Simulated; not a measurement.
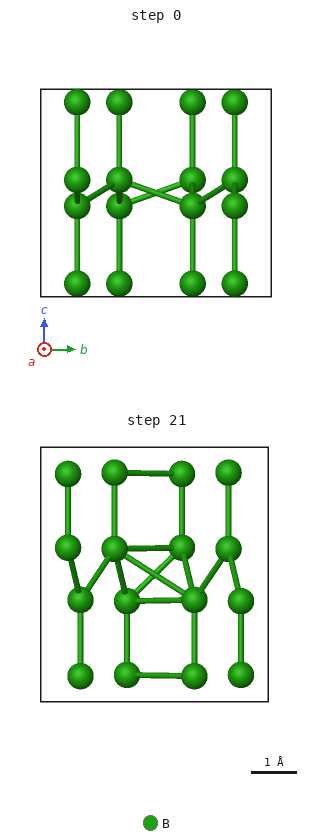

The structure of crystalline B (a generated structure, set up in Cmcm) (coarse preliminary run) before (top) and after (bottom) a relaxation, at one scale.

The picture is a ball-and-stick view of the conventional cell (2 times the calculation's cell), seen along the a axis. Lengths and directions refer to the drawn axes.

All numbers below come from DFT PBE, scalar-relativistic, plane waves, PAW.

The input:
```yaml
crystal:
  lattice:
    - [4.27985043, -2.5656376, 0.0]
    - [4.27985043, 2.5656376, 0.0]
    - [0.0, 0.0, 4.61054391]
  atoms:
    - { symbol: B, position: [0.01372773, 0.33155955, 0.43716715] }
    - { symbol: B, position: [0.33155955, 0.01372773, 0.56283285] }
    - { symbol: B, position: [0.66844045, 0.98627227, 0.06283285] }
    - { symbol: B, position: [0.98627227, 0.66844045, 0.93716715] }
    - { symbol: B, position: [0.98627227, 0.66844045, 0.56283285] }
    - { symbol: B, position: [0.66844045, 0.98627227, 0.43716715] }
    - { symbol: B, position: [0.33155955, 0.01372773, 0.93716715] }
    - { symbol: B, position: [0.01372773, 0.33155955, 0.06283285] }
    - { symbol: B, position: [0.15872467, 0.84127533, 0.43720625] }
    - { symbol: B, position: [0.84127533, 0.15872467, 0.56279375] }
    - { symbol: B, position: [0.15872467, 0.84127533, 0.06279375] }
    - { symbol: B, position: [0.84127533, 0.15872467, 0.93720625] }
basis:
  ecutwfc: 420
kpoints:
  mp_grid: { grid: [4, 4, 4] }
hamiltonian:
  xc: pbe
scf:
  occupations: { method: gaussian, width: 0.1 }
  lower_state_search: "off"
output:
  forces: true
  stress: true
  eigenvalues: true
relax:
  adjacent_minimum: "off"
  f_tol: 0.04
  max_steps: 70
  cell: { stress_tol: 0.4 }
```

Launched with:
```bash
dft run input.yaml --threads 1 --pin off --max-ram 2560MiB --backend cpu --events-out ev --progress --plain --runs-dir out
```

Q: What changed between the two?

A: The energy falls by 491 meV per atom in 17 accepted moves (21 points after the start). Largest force component: 2.1 eV/Å at the start, 0.01 eV/Å at the end. The pressure goes from 25.79 to 0.05 GPa. The line search rejected the trial steps at points 12, 19 of the run, counted from 0. At 2 points the geometry stayed and the basis and grid were re-selected for the new cell (energy shift of 10.2 meV per atom at most each time). The largest moves relative to the cell, 0.31 Å, are those of B9, B10, B11 and B12. B10 goes along [0 −1 1]. Cell: a 8.560 → 7.160 Å (−16.3 %), b 5.131 → 5.065 Å (−1.3 %), c 4.611 → 5.657 Å (+22.7 %). Volume +1.3 %. Near-neighbour distances that change, for instance: B1–B2 1.731 → 2.104 Å, B1–B9 2.200 → 1.963 Å, B1–B10 1.587 → 1.742 Å, B10–B12 1.726 → 1.639 Å. Bond angles that change, for instance: B4–B11–B7 137.2° → 93.5°, B8–B4–B11 126.4° → 94.2°, B9–B11–B12 109.6° → 134.3°. The space group stays Cmcm (No. 63).

Cost: the PBE cell relaxation behind this (12 atoms in its input) took 93 s on one thread of Arm Neoverse V1, with a peak memory of 0.35 GiB. The host was shared, and the program was a development build.
